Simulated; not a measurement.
**Run report: MgO, molecular dynamics (part 3 of 3)**

MgO (P6₃mc, 16 atoms in the cell); DFT, PBE, plane waves, PAW, no spin polarisation; cutoff 420 eV, 3×3×4 k-mesh, Fermi–Dirac smearing of 0.02 eV. The structure was built on a prototype by a generator. The geometry comes from this level: r2SCAN. It belongs to a series of runs on one base structure; here: NVT, Langevin thermostat at 200 K.

Geometry of the input (Å; fractional positions):
```
6.5764  0.0000  0.0000
-3.2882  5.6954  0.0000
0.0000  0.0000  5.0344
Mg 0.1667  0.3333  -0.0098
Mg 0.3333  0.1667  0.4902
O  0.1667  0.3333  0.3848
O  0.3333  0.1667  0.8848
Mg 0.1667  0.8333  -0.0098
Mg 0.3333  0.6667  0.4902
O  0.1667  0.8333  0.3848
O  0.3333  0.6667  0.8848
Mg 0.6667  0.3333  -0.0098
Mg 0.8333  0.1667  0.4902
O  0.6667  0.3333  0.3848
O  0.8333  0.1667  0.8848
Mg 0.6667  0.8333  -0.0098
Mg 0.8333  0.6667  0.4902
O  0.6667  0.8333  0.3848
O  0.8333  0.6667  0.8848
```

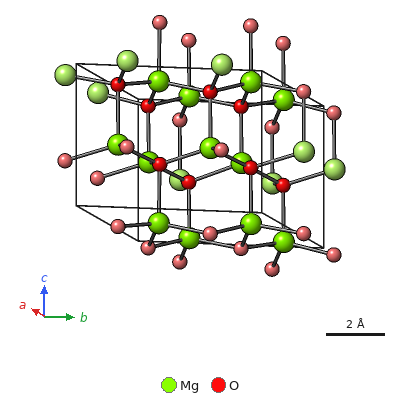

**Figure 1.** The geometry at step 16 of the log (ball-and-stick view of the cell of the calculation, seen at an oblique angle; neighbours outside the cell are drawn fainter).

### Trajectory as extended XYZ, continued
```
16
Lattice="6.5764 0.0000 0.0000 -3.2882 5.6954 0.0000 0.0000 0.0000 5.0344" Properties=species:S:1:pos:R:3:forces:R:3 step=11 time_fs=16.5 energy=-19951.61566 temperature=54.9
Mg    0.0234    1.9065   -0.0246   -0.4101  -0.3571  -0.1174
Mg    1.6649    0.9790    2.4115   -0.4764  -0.5305   0.7820
O     0.0234    1.8340    1.9564   -0.5576   0.9738  -0.0531
O     1.5933    0.9212    4.4259    0.7017   0.6384   0.1071
Mg   -1.6227    4.7955   -0.0498   -0.7025  -0.6479   0.0570
Mg   -0.0348    3.8121    2.4988    0.6920  -0.5833   0.0191
O    -1.5978    4.7753    1.9609   -0.4985  -0.1850  -0.3907
O    -0.0588    3.7720    4.5099    0.6285   0.3310  -0.3559
Mg    3.3011    1.9035   -0.0995   -0.6145  -0.0448   0.2913
Mg    4.9047    0.9567    2.4174    0.2996  -0.0931   0.6068
O     3.2445    1.9030    1.9866    0.8368   0.3600  -0.7788
O     4.9191    0.9676    4.5326    0.2163  -0.4437  -0.5746
Mg    1.6354    4.7213   -0.0234   -0.0984   0.2525  -0.2542
Mg    3.3019    3.8127    2.4186    0.1188   0.0837   0.4799
O     1.6670    4.7459    1.9648   -0.5792  -0.0973  -0.0930
O     3.2522    3.7804    4.4277    0.4437   0.3432   0.2746
16
Lattice="6.5764 0.0000 0.0000 -3.2882 5.6954 0.0000 0.0000 0.0000 5.0344" Properties=species:S:1:pos:R:3:forces:R:3 step=12 time_fs=18.0 energy=-19951.61135 temperature=57.0
Mg    0.0227    1.9052   -0.0257   -0.4287  -0.3574  -0.0984
Mg    1.6678    0.9782    2.4097   -0.5288  -0.4612   0.7695
O     0.0188    1.8361    1.9581   -0.4658   0.9272  -0.0532
O     1.5943    0.9214    4.4239    0.6803   0.6577   0.1113
Mg   -1.6213    4.7995   -0.0488   -0.7210  -0.7191   0.0512
Mg   -0.0337    3.8118    2.5011    0.6679  -0.5793   0.0137
O    -1.5980    4.7766    1.9618   -0.4617  -0.1848  -0.3983
O    -0.0585    3.7714    4.5147    0.6056   0.3368  -0.3928
Mg    3.2993    1.9023   -0.1041   -0.6082   0.0057   0.3175
Mg    4.9024    0.9584    2.4156    0.3104  -0.1436   0.6071
O     3.2465    1.9079    1.9852    0.7865   0.3001  -0.7787
O     4.9154    0.9649    4.5369    0.2564  -0.4334  -0.6086
Mg    1.6326    4.7209   -0.0221   -0.0530   0.2244  -0.2664
Mg    3.3033    3.8144    2.4163    0.1122   0.0890   0.4985
O     1.6672    4.7422    1.9640   -0.5956  -0.0335  -0.0706
O     3.2518    3.7795    4.4248    0.4435   0.3713   0.2985
16
Lattice="6.5764 0.0000 0.0000 -3.2882 5.6954 0.0000 0.0000 0.0000 5.0344" Properties=species:S:1:pos:R:3:forces:R:3 step=13 time_fs=19.5 energy=-19951.61625 temperature=67.6
Mg    0.0219    1.9031   -0.0270   -0.4459  -0.3456  -0.0775
Mg    1.6704    0.9780    2.4083   -0.5762  -0.3959   0.7465
O     0.0130    1.8395    1.9592   -0.3601   0.8599  -0.0453
O     1.5960    0.9212    4.4223    0.6478   0.6675   0.1130
Mg   -1.6207    4.8018   -0.0473   -0.7209  -0.7749   0.0420
Mg   -0.0318    3.8110    2.5042    0.6205  -0.5651  -0.0019
O    -1.5991    4.7775    1.9632   -0.4143  -0.1767  -0.4059
O    -0.0571    3.7708    4.5188    0.5682   0.3331  -0.4196
Mg    3.2966    1.9006   -0.1088   -0.5841   0.0562   0.3464
Mg    4.9000    0.9599    2.4152    0.3217  -0.1997   0.5954
O     3.2496    1.9131    1.9827    0.7153   0.2248  -0.7684
O     4.9117    0.9616    4.5410    0.2913  -0.4123  -0.6433
Mg    1.6301    4.7208   -0.0216   -0.0066   0.1884  -0.2647
Mg    3.3050    3.8151    2.4145    0.0918   0.1100   0.5073
O     1.6653    4.7374    1.9636   -0.5791   0.0387  -0.0548
O     3.2524    3.7788    4.4212    0.4308   0.3916   0.3308
16
Lattice="6.5764 0.0000 0.0000 -3.2882 5.6954 0.0000 0.0000 0.0000 5.0344" Properties=species:S:1:pos:R:3:forces:R:3 step=14 time_fs=21.0 energy=-19951.62984 temperature=83.0
Mg    0.0214    1.9002   -0.0284   -0.4589  -0.3179  -0.0587
Mg    1.6730    0.9780    2.4077   -0.6076  -0.3221   0.7108
O     0.0071    1.8448    1.9595   -0.2558   0.7661  -0.0253
O     1.5996    0.9220    4.4212    0.5972   0.6552   0.1126
Mg   -1.6208    4.8028   -0.0457   -0.7038  -0.8106   0.0294
Mg   -0.0293    3.8093    2.5078    0.5541  -0.5334  -0.0253
O    -1.6006    4.7786    1.9645   -0.3570  -0.1728  -0.4056
O    -0.0543    3.7705    4.5227    0.5155   0.3195  -0.4421
Mg    3.2940    1.8988   -0.1135   -0.5507   0.1163   0.3810
Mg    4.8972    0.9616    2.4162    0.3465  -0.2579   0.5720
O     3.2542    1.9188    1.9786    0.6172   0.1376  -0.7433
O     4.9082    0.9582    4.5448    0.3288  -0.3851  -0.6806
Mg    1.6276    4.7213   -0.0222    0.0417   0.1445  -0.2418
Mg    3.3069    3.8154    2.4134    0.0676   0.1394   0.5086
O     1.6626    4.7320    1.9643   -0.5463   0.1189  -0.0508
O     3.2540    3.7788    4.4181    0.4116   0.4022   0.3591
16
Lattice="6.5764 0.0000 0.0000 -3.2882 5.6954 0.0000 0.0000 0.0000 5.0344" Properties=species:S:1:pos:R:3:forces:R:3 step=15 time_fs=22.5 energy=-19951.65023 temperature=99.1
Mg    0.0205    1.8974   -0.0291   -0.4663  -0.2851  -0.0488
Mg    1.6755    0.9779    2.4079   -0.6323  -0.2350   0.6644
O     0.0006    1.8525    1.9593   -0.1489   0.6404   0.0046
O     1.6051    0.9245    4.4211    0.5212   0.6154   0.1037
Mg   -1.6209    4.8029   -0.0444   -0.6809  -0.8170   0.0149
Mg   -0.0262    3.8075    2.5112    0.4700  -0.4900  -0.0463
O    -1.6029    4.7803    1.9643   -0.2899  -0.1720  -0.3854
O    -0.0510    3.7706    4.5266    0.4615   0.2998  -0.4688
Mg    3.2912    1.8976   -0.1180   -0.5070   0.1808   0.4221
Mg    4.8943    0.9625    2.4181    0.3793  -0.3075   0.5432
O     3.2600    1.9239    1.9726    0.5005   0.0576  -0.6989
O     4.9041    0.9561    4.5469    0.3789  -0.3768  -0.7103
Mg    1.6255    4.7215   -0.0228    0.0835   0.1164  -0.2139
Mg    3.3093    3.8156    2.4130    0.0411   0.1596   0.5024
O     1.6597    4.7254    1.9655   -0.5022   0.2089  -0.0532
O     3.2562    3.7800    4.4162    0.3917   0.4046   0.3703
16
Lattice="6.5764 0.0000 0.0000 -3.2882 5.6954 0.0000 0.0000 0.0000 5.0344" Properties=species:S:1:pos:R:3:forces:R:3 step=16 time_fs=24.0 energy=-19951.67344 temperature=111.8
Mg    0.0191    1.8944   -0.0297   -0.4642  -0.2529  -0.0410
Mg    1.6775    0.9779    2.4080   -0.6480  -0.1482   0.6161
O    -0.0063    1.8617    1.9593   -0.0448   0.4967   0.0299
O     1.6122    0.9285    4.4215    0.4201   0.5440   0.0944
Mg   -1.6210    4.8013   -0.0436   -0.6520  -0.7840   0.0008
Mg   -0.0223    3.8056    2.5145    0.3678  -0.4401  -0.0658
O    -1.6056    4.7819    1.9635   -0.2187  -0.1733  -0.3573
O    -0.0474    3.7705    4.5299    0.4132   0.2808  -0.4922
Mg    3.2878    1.8976   -0.1226   -0.4441   0.2313   0.4679
Mg    4.8913    0.9625    2.4202    0.4152  -0.3438   0.5155
O     3.2666    1.9276    1.9659    0.3748  -0.0016  -0.6455
O     4.8998    0.9547    4.5480    0.4270  -0.3756  -0.7328
Mg    1.6240    4.7218   -0.0232    0.1159   0.0938  -0.1889
Mg    3.3116    3.8157    2.4134    0.0155   0.1679   0.4888
O     1.6563    4.7185    1.9668   -0.4410   0.2967  -0.0563
O     3.2596    3.7820    4.4157    0.3632   0.4083   0.3663
16
Lattice="6.5764 0.0000 0.0000 -3.2882 5.6954 0.0000 0.0000 0.0000 5.0344" Properties=species:S:1:pos:R:3:forces:R:3 step=17 time_fs=25.5 energy=-19951.69550 temperature=132.2
Mg    0.0177    1.8906   -0.0303   -0.4594  -0.2045  -0.0338
Mg    1.6785    0.9780    2.4085   -0.6419  -0.0671   0.5636
O    -0.0139    1.8713    1.9596    0.0588   0.3444   0.0467
O     1.6206    0.9333    4.4219    0.2989   0.4549   0.0849
Mg   -1.6212    4.7990   -0.0425   -0.6066  -0.7376  -0.0197
Mg   -0.0176    3.8031    2.5180    0.2509  -0.3788  -0.0873
O    -1.6080    4.7837    1.9620   -0.1542  -0.1768  -0.3198
O    -0.0430    3.7703    4.5320    0.3618   0.2552  -0.5028
Mg    3.2843    1.8985   -0.1276   -0.3647   0.2715   0.5218
Mg    4.8885    0.9621    2.4228    0.4428  -0.3737   0.4867
O     3.2735    1.9309    1.9589    0.2417  -0.0510  -0.5878
O     4.8958    0.9536    4.5485    0.4721  -0.3737  -0.7522
Mg    1.6230    4.7229   -0.0239    0.1426   0.0661  -0.1610
Mg    3.3138    3.8160    2.4140   -0.0046   0.1718   0.4722
O     1.6524    4.7116    1.9680   -0.3633   0.3806  -0.0626
O     3.2639    3.7844    4.4161    0.3251   0.4185   0.3509
16
Lattice="6.5764 0.0000 0.0000 -3.2882 5.6954 0.0000 0.0000 0.0000 5.0344" Properties=species:S:1:pos:R:3:forces:R:3 step=18 time_fs=27.0 energy=-19951.71435 temperature=144.7
Mg    0.0161    1.8855   -0.0309   -0.4488  -0.1288  -0.0303
Mg    1.6787    0.9778    2.4094   -0.6194   0.0174   0.5054
O    -0.0220    1.8815    1.9599    0.1619   0.1821   0.0567
O     1.6295    0.9381    4.4219    0.1651   0.3603   0.0769
Mg   -1.6222    4.7964   -0.0409   -0.5437  -0.6864  -0.0502
Mg   -0.0123    3.8004    2.5214    0.1283  -0.3110  -0.1054
O    -1.6099    4.7855    1.9594   -0.1000  -0.1780  -0.2724
O    -0.0384    3.7712    4.5333    0.3052   0.2063  -0.5026
Mg    3.2809    1.9001   -0.1331   -0.2771   0.3056   0.5801
Mg    4.8861    0.9616    2.4263    0.4583  -0.3969   0.4522
O     3.2804    1.9344    1.9513    0.1081  -0.1033  -0.5236
O     4.8921    0.9521    4.5481    0.5111  -0.3603  -0.7680
Mg    1.6221    4.7245   -0.0251    0.1605   0.0343  -0.1244
Mg    3.3162    3.8164    2.4139   -0.0314   0.1776   0.4592
O     1.6477    4.7057    1.9697   -0.2658   0.4576  -0.0778
O     3.2682    3.7875    4.4170    0.2877   0.4235   0.3241
16
Lattice="6.5764 0.0000 0.0000 -3.2882 5.6954 0.0000 0.0000 0.0000 5.0344" Properties=species:S:1:pos:R:3:forces:R:3 step=19 time_fs=28.5 energy=-19951.72806 temperature=155.5
Mg    0.0140    1.8796   -0.0314   -0.4284  -0.0387  -0.0270
Mg    1.6787    0.9776    2.4107   -0.5865   0.0956   0.4420
O    -0.0289    1.8917    1.9607    0.2375   0.0179   0.0550
O     1.6386    0.9440    4.4207    0.0215   0.2423   0.0801
Mg   -1.6239    4.7931   -0.0394   -0.4665  -0.6162  -0.0881
Mg   -0.0070    3.7980    2.5252    0.0108  -0.2421  -0.1282
O    -1.6115    4.7877    1.9555   -0.0558  -0.1831  -0.2138
O    -0.0334    3.7725    4.5337    0.2407   0.1482  -0.4921
Mg    3.2779    1.9016   -0.1386   -0.1859   0.3435   0.6398
Mg    4.8835    0.9612    2.4305    0.4838  -0.4162   0.4122
O     3.2876    1.9375    1.9430   -0.0219  -0.1471  -0.4571
O     4.8885    0.9498    4.5466    0.5475  -0.3303  -0.7792
Mg    1.6220    4.7266   -0.0269    0.1644  -0.0066  -0.0788
Mg    3.3189    3.8165    2.4133   -0.0660   0.1898   0.4463
O     1.6426    4.7007    1.9714   -0.1530   0.5244  -0.0957
O     3.2722    3.7911    4.4185    0.2577   0.4185   0.2847
16
Lattice="6.5764 0.0000 0.0000 -3.2882 5.6954 0.0000 0.0000 0.0000 5.0344" Properties=species:S:1:pos:R:3:forces:R:3 step=20 time_fs=30.0 energy=-19951.73392 temperature=165.8
Mg    0.0120    1.8736   -0.0316   -0.4058   0.0562  -0.0215
Mg    1.6783    0.9774    2.4125   -0.5487   0.1717   0.3736
O    -0.0351    1.9018    1.9622    0.2909  -0.1474   0.0422
O     1.6474    0.9507    4.4193   -0.1220   0.1053   0.0814
Mg   -1.6259    4.7889   -0.0386   -0.3764  -0.5350  -0.1267
Mg   -0.0024    3.7958    2.5292   -0.0993  -0.1747  -0.1565
O    -1.6134    4.7903    1.9501   -0.0152  -0.1937  -0.1424
O    -0.0272    3.7737    4.5330    0.1624   0.0956  -0.4700
Mg    3.2756    1.9015   -0.1440   -0.1039   0.4117   0.7004
Mg    4.8801    0.9609    2.4350    0.5233  -0.4355   0.3675
O     3.2946    1.9405    1.9340   -0.1486  -0.1899  -0.3864
O     4.8851    0.9478    4.5443    0.5898  -0.3049  -0.7865
Mg    1.6228    4.7290   -0.0294    0.1588  -0.0497  -0.0247
Mg    3.3215    3.8161    2.4128   -0.1055   0.2102   0.4287
O     1.6369    4.6960    1.9732   -0.0318   0.5918  -0.1194
O     3.2762    3.7954    4.4202    0.2320   0.3884   0.2403
```

### Summary

- outcome: finished
- mean temperature over the second half: 103 K
- trajectory: 20 steps, 30 fs
- ensemble: nvt_langevin
- temperature in the input: 200 K
- time step: 1.5 fs
- space group of the start (tolerance 0.01 Å): P6₃mc (186)
- electrons treated: 128
- potential energy (free energy of the electrons) (last step): −19951.7339 eV
- Fermi energy (last step): 6.826 eV
- largest force (length of the vector) (last step): 1.029 eV/Å
- wall time: 2.9 min (CPU time 11 min)
- peak memory: 0.8 GiB

So short a trajectory is not equilibrated. The logged temperature at the start can lie below the typed one, since it is counted over all degrees of freedom. The mean temperature stays far from the 200 K of the thermostat over the second half: the run isn't equilibrated.

Hardware: 4 threads of Arm Neoverse N1. The host was shared with other jobs. The program was a development build.
